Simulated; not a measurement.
# Two runs on SiO2

System: SiO2 (I4/mmm, 3 atoms in the cell).
Method of the first run: DFT, PBE, plane waves, PAW, no spin polarisation.

The structure was built on a prototype by a generator. The geometry comes from this level: r2SCAN (a point of a series of strains). Text and figures count atoms from 1; the logs count them from 0 in places.

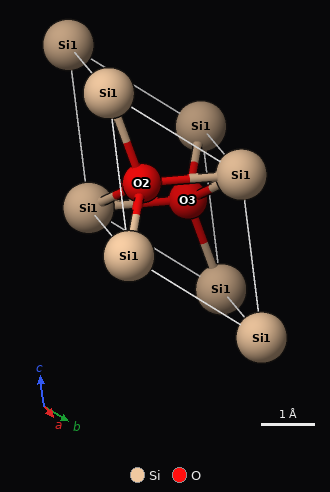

Fig. 1: The input geometry (ball-and-stick view of the reduced cell, seen slightly off an axis; atoms are numbered from 1 in the order of the input).

## Input file, the first run
```yaml
crystal:
  lattice:
    - [0.0, 2.2641691115, 2.2641691115]
    - [2.2874900533, 0.0, 2.2641691115]
    - [2.2874900533, 2.2641691115, 0.0]
  atoms:
    - { symbol: Si, position: [0.0, 0.0, 0.0] }
    - { symbol: O, position: [0.25, 0.25, 0.25] }
    - { symbol: O, position: [0.75, 0.75, 0.75] }
kpoints:
  mp_grid: { grid: [10, 10, 10] }
  band_path:
    path:
      - [0.0, 0.0, 0.0]
      - [0.5, 0.0, 0.5]
      - [0.625, 0.25, 0.625]
      - [0.375, 0.375, 0.75]
      - [0.5, 0.5, 0.5]
      - [0.5, 0.25, 0.75]
    npoints: 1
hamiltonian:
  xc: pbe
scf:
  occupations: { method: fermi_dirac, width: 0.02 }
  n_extra_bands: 4
output:
  forces: true
  stress: true
  eigenvalues: true
```

Hardware: 4 threads of an Arm (aarch64) CPU, shared host.

## Output, shortened to warnings, some set-up lines, iterations and results (the first run)
```
Basis set: ecut = 420 eV, 459 PW (Γ), exchange–correlation on 48×48×48 points (8 copies of the dense FFT grid, shifted against one another)
Symmetry: 16 space group operations
k-points: 102 of 1000
Initial density: superposition of atomic densities (neutral atoms: chi_scale 0, normalization atom), corrected by the library's trained network
[...]
SCF iter   1: F=—  HF=-1770.253273 eV  |F-HF|=—  |Δ(HF+E_count)|=         —  Δρ=7.32e-3  dr2=1.08e-2  ethr=1.77e-3  ⟨swp⟩=6.2  Hψ=8211  notcnv=0
SCF iter   2: F=—  HF=-1770.250522 eV  |F-HF|=—  |Δ(HF+E_count)|=   2.75e-3  Δρ=1.84e-3  dr2=6.79e-4  ethr=6.72e-5  ⟨swp⟩=2.1  Hψ=2540  notcnv=0
SCF iter   3: F=—  HF=-1770.250500 eV  |F-HF|=—  |Δ(HF+E_count)|=   2.17e-5  Δρ=4.15e-4  dr2=1.24e-5  ethr=4.24e-6  ⟨swp⟩=2.4  Hψ=2241  notcnv=0
SCF iter   4: F=—  HF=-1770.250573 eV  |F-HF|=—  |Δ(HF+E_count)|=   7.27e-5  Δρ=4.52e-5  dr2=1.14e-7  ethr=7.75e-8  ⟨swp⟩=2.1  Hψ=2005  notcnv=0
SCF iter   5: F=-1770.250573 eV  HF=-1770.250573 eV  |F-HF|=5.03e-9  |Δ(HF+E_count)|=   2.49e-7  Δρ=7.31e-6  dr2=7.23e-9  ethr=7.13e-10  ⟨swp⟩=2.0  Hψ=2039  notcnv=0
SCF iter   6: F=-1770.250573 eV  HF=-1770.250573 eV  |F-HF|=3.82e-11  |Δ(HF+E_count)|=   1.66e-9  Δρ=7.76e-7  dr2=8.81e-11  ethr=4.52e-11  ⟨swp⟩=1.9  Hψ=3806  notcnv=0
SCF 1 converged in 6 iterations: F = -1770.250573 eV  dr2 = 8.81e-11
NSCF: frozen V_eff on 6 k-points
SCF converged after 6 iterations
Free energy (F): -1770.250573 eV
Harris-Foulkes:  -1770.250573 eV  (|F-HF|=3.82e-11)
Internal energy: -1770.250573 eV  (E = F + TS)
E sigma→0 (E₀):  -1770.250573 eV
Fermi energy:    12.862890 eV
--- Per-component energies (eV) ---
  E_band       = 51.925130
  E_kinetic    = 404.523438
  E_local      = -586.969298  (includes V_loc(G=0)·N_el)
  E_nonlocal   = 116.835111
  E_hartree    = 215.722479
  E_xc         = -205.348703
  E_vxc        = -239.121789  (∫ρ·V_xc dr)
  E_paw        = -829.412664  (= ΣΔE_a)
  E_vpaw       = -74.792521  (= ΣTr[D̂ρ^β])
  E_aug_tail   = 0.004976  (compensation charges beyond the density's cutoff)
  E_ewald      = -885.605912
  E_smearing   = -0.000000  (= −TS)
  E_closure    = 0.000000  (closes the sum)
  Σ components = -1770.250573   (vs F -1770.250573, Δ=0.00e0)
--- Forces (eV/Å), atoms counted from 1 ---
  atom   1  Si     0.00000000    -0.00000000    -0.00000000
  atom   2  O     -0.00000000    -0.00000000     0.00000000
  atom   3  O      0.00000000     0.00000000    -0.00000000
  max |Σ_I F_I| component: 2.08e-17 eV/Å
--- Stress (GPa, compression-positive) ---
       -0.331257       0.000000      -0.000000
        0.000000      10.490908      -0.000000
       -0.000000      -0.000000      10.490908
  P = ⅓ Tr σ = 6.8835 GPa (68.835 kbar)
```

For the second run the input was changed thus:
```diff
-  xc: pbe
+  xc: r2scan
-  occupations: { method: fermi_dirac, width: 0.02 }
+  occupations: { method: fixed }
```

Predict how the results change.

The total energies belong to different methods, so their difference says nothing on which is more stable or more accurate. The gap on the mesh goes from 1.96 to 2.58 eV. The pressure goes from 6.88 to −3.00 GPa. The functional changes from PBE to r2SCAN. The SCF takes 7 iterations against 6. The default cutoff goes from 420 to 500 eV with the change. The plane waves at Γ go from 459 to 609.

## Output, shortened to warnings, some set-up lines, iterations and results (the second run)
```
Basis set: ecut = 500 eV, 609 PW (Γ), exchange–correlation on 96×96×96 points (64 copies of the dense FFT grid, shifted against one another)
Symmetry: 16 space group operations
k-points: 102 of 1000
Initial density: superposition of atomic densities (neutral atoms: chi_scale 0, normalization atom), corrected by the library's trained network
[...]
SCF iter   1: F=—  HF=-1775.882133 eV  |F-HF|=—  |Δ(HF+E_count)|=         —  Δρ=1.80e-2  dr2=8.43e-2  dr2_τ=2.17e-1  ethr=1.77e-3  ⟨swp⟩=5.2  Hψ=6810  notcnv=0  defer=175
SCF iter   2: F=—  HF=-1776.026791 eV  |F-HF|=—  |Δ(HF+E_count)|=   1.45e-1  Δρ=7.95e-3  dr2=5.32e-3  dr2_τ=2.24e-3  ethr=5.27e-4  ⟨swp⟩=2.2  Hψ=3043  notcnv=0  defer=192
SCF iter   3: F=—  HF=-1776.026984 eV  |F-HF|=—  |Δ(HF+E_count)|=   1.93e-4  Δρ=2.99e-3  dr2=1.14e-3  dr2_τ=8.80e-5  ethr=3.33e-5  ⟨swp⟩=2.6  Hψ=2114  notcnv=0  defer=203
SCF iter   4: F=—  HF=-1776.026988 eV  |F-HF|=—  |Δ(HF+E_count)|=   3.77e-6  Δρ=5.13e-4  dr2=4.72e-5  dr2_τ=3.67e-6  ethr=7.14e-6  ⟨swp⟩=2.2  Hψ=2067  notcnv=0  defer=203
SCF iter   5: F=—  HF=-1776.026976 eV  |F-HF|=—  |Δ(HF+E_count)|=   1.16e-5  Δρ=1.18e-4  dr2=2.59e-6  dr2_τ=1.64e-7  ethr=2.95e-7  ⟨swp⟩=2.1  Hψ=1835  notcnv=0  defer=36
SCF iter   6: F=—  HF=-1776.026977 eV  |F-HF|=—  |Δ(HF+E_count)|=   5.81e-7  Δρ=3.67e-5  dr2=2.64e-7  dr2_τ=8.08e-9  ethr=1.62e-8  ⟨swp⟩=2.5  Hψ=2067  notcnv=0  defer=33
SCF iter   7: F=-1776.026977 eV  HF=-1776.026977 eV  |F-HF|=2.35e-9  |Δ(HF+E_count)|=   1.66e-8  Δρ=5.46e-6  dr2=6.17e-9  dr2_τ=1.59e-10  ethr=6.25e-10  ⟨swp⟩=6.4  Hψ=6191  …
SCF 1 converged in 7 iterations: F = -1776.026977 eV  dr2 = 6.17e-9
NSCF: frozen V_eff on 6 k-points
SCF converged after 7 iterations
Free energy (F): -1776.026977 eV
Harris-Foulkes:  -1776.026977 eV  (|F-HF|=2.35e-9)
Internal energy: -1776.026977 eV  (E = F + TS)
E sigma→0 (E₀):  -1776.026977 eV
Fermi energy:    11.614304 eV
--- Per-component energies (eV) ---
  E_band       = 41.643897
  E_kinetic    = 406.695027
  E_local      = -588.647644  (includes V_loc(G=0)·N_el)
  E_nonlocal   = 114.161889
  E_hartree    = 218.221624
  E_xc         = -200.799082
  E_vxc        = -265.690294  (∫ρ·V_xc dr)
  E_paw        = -839.914557  (= ΣΔE_a)
  E_vpaw       = -77.309662  (= ΣTr[D̂ρ^β])
  E_aug_tail   = 0.001993  (compensation charges beyond the density's cutoff)
  E_vtau       = 15.991387  (kinetic-family band-sum trace: ∫τ·v_τ [+ j·A + Jᵃ·Aᵃ] dr)
  E_ewald      = -885.605912
  E_core_change = -0.140315  (= ΣΔE_core)
  E_smearing   = -0.000000  (= −TS)
  E_closure    = -0.000000  (closes the sum)
  Σ components = -1776.026977   (vs F -1776.026977, Δ=0.00e0)
--- Forces (eV/Å), atoms counted from 1 ---
  atom   1  Si     0.00000000    -0.00000000     0.00000000
  atom   2  O     -0.00000000    -0.00000000     0.00000000
  atom   3  O      0.00000000     0.00000000    -0.00000000
  max |Σ_I F_I| component: 6.94e-18 eV/Å
--- Stress (GPa, compression-positive) ---
      -10.540764       0.000000      -0.000000
        0.000000       0.775305      -0.000000
       -0.000000      -0.000000       0.775305
  P = ⅓ Tr σ = -2.9967 GPa (-29.967 kbar)
```

## The two runs side by side

| quantity | the first run | the second run |
| --- | --- | --- |
| outcome | converged | converged |
| free energy per atom (eV) | −590.0835 | −592.0090 |
| gap on the mesh (eV) | 1.96 | 2.58 |
| pressure (GPa) | 6.88 | −3.00 |
| largest force (eV/Å) | 0.000 | 0.000 |
| SCF iterations | 6 | 7 |
| irreducible k-points | 102 | 102 |
| plane waves at Γ | 459 | 609 |
| wall time (shared host) | 1.1 s | 2.2 s |
